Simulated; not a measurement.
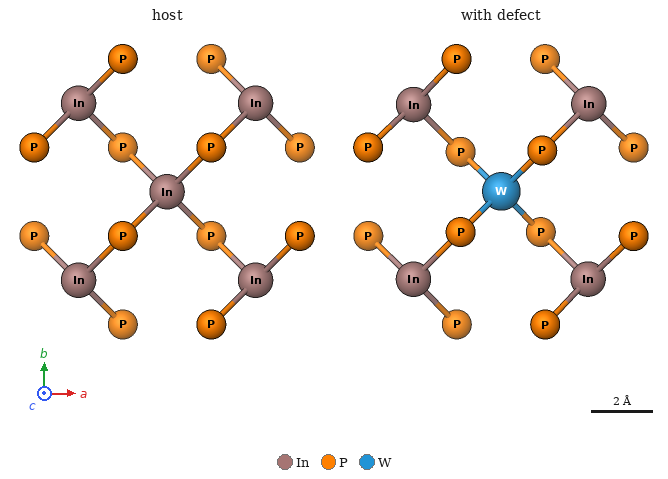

Left: perfect InP. Right: the same region with one point defect, after relaxing the atoms in a supercell of 64 sites. The picture is a ball-and-stick view of the atoms within 5.4 Å of one point, in a slice 5.0 Å thick across the line of sight, seen along the c axis.

Level of theory: DFT, PBEsol, PAW, plane waves. (plane-wave cutoff 420 eV; k-point mesh 1 × 1 × 1; mesh shifted by (0.25, 0.25, 0.25); collinear spin) Fermi-Dirac smearing of 0.01 eV. A uniform background neutralises the charged cell. The axes drawn are those of the host's conventional cell.

> Which defect is it?

An indium atom is replaced by tungsten.

The charge state of the cell is −1.

> How does the lattice respond?

In the host the In atom has 4 P at 2.55 Å; the W atom ends with 4 P at 2.32 to 2.35 Å. Of the host's atoms, a phosphorus atom moves furthest from its site, by 0.23 Å. The cell ends without a net magnetic moment.

Limits of the set-up: the cell is charged, on a uniform background, and energies carry no finite-size correction.

The PBEsol relaxation behind this (64 atoms in its input) took 6.3 s of wall time on one NVIDIA GB200 GPU, with 8 threads of Arm Neoverse V2. The machine was shared with other jobs. The program was a development build.
